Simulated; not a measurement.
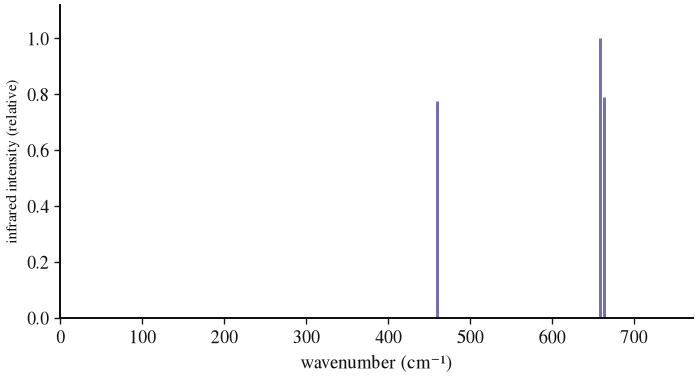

The plot gives the computed infrared spectrum of the zone-centre phonons for SiO₂, space group I4_1/amd (No. 141) (cell built by us, not taken from a database). The spectrum is scaled to its strongest line. These are zero-field (TO) frequencies; inactive modes don't show.

Structure:
```xyz
6
Lattice="-1.7506 1.7506 4.2246 1.7506 -1.7506 4.2246 1.7506 1.7506 -4.2246" Properties=species:S:1:pos:R:3 pbc="T T T"
Si    0.0000    1.7506    2.1123
Si    0.0000    0.0000    0.0000
O     0.0000    1.7506    0.3500
O     0.0000    0.0000    6.6869
O     0.0000    0.0000    1.7623
O     0.0000    1.7506    3.8745
```

How it was computed, with an electronic-structure code: perturbation theory at the zone centre of a relaxed insulator, optical modes (intensities summed over a level), dielectric tensors and Born charges, a negative frequency is imaginary, spin-unpolarised plane waves. Level: PBEsol.

```
            setting   value
periodic directions       3
         potentials     PAW
        wave cutoff  420 eV
             k mesh   8×8×8
```

Question: Which are the strongest infrared lines?

Answer: The strongest infrared line is at 658.5 cm⁻¹, followed by 663.1 (79 % of it) and 460.0 (78 % of it).

Cost: the PBEsol phonon run behind this took 1.7 min on 2 threads of AMD EPYC 7R13 (Zen 3), with a peak memory of 1.6 GiB. Launch command: `dft run input.yaml --threads 2 --pin off --max-ram 20275MiB --backend cpu --events-out ev --progress --plain --runs-dir out`. The host was shared, and the program was a development build.
